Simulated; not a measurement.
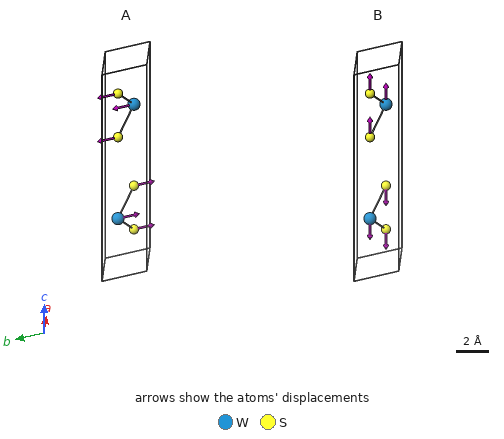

Modes of solid WS$_{2}$ (a generated structure), space group P6₃/mmc (No. 194), at the zone centre (one member of each degenerate set). The purple arrows are the displacements of the atoms (eigenvector over the root of the mass), of arbitrary overall length and sign. A ball-and-stick model of the cell of the calculation, seen from a free direction.

Theory: DFT PBE, scalar-relativistic, plane waves, PAW.

Frequencies are those without the non-analytic (LO–TO) term.

Q: Give the symmetry species and the selection rules of each.

A: A is E₂g, Raman-active by symmetry (3 cm⁻¹). B is B₁g, silent by symmetry (neither infrared- nor Raman-active) (7 cm⁻¹). The crystal has a centre of inversion, so no mode is both.

Limits of the set-up: without a dispersion correction the spacing of layers or molecules that only dispersion holds together is unreliable.

Timing: the PBE phonon run behind this took 11 min of wall time on one thread of Intel Xeon at 2.5 GHz (Skylake/Cascade Lake), with a peak memory of 1.7 GiB. The host was shared with other jobs. The program was a development build.
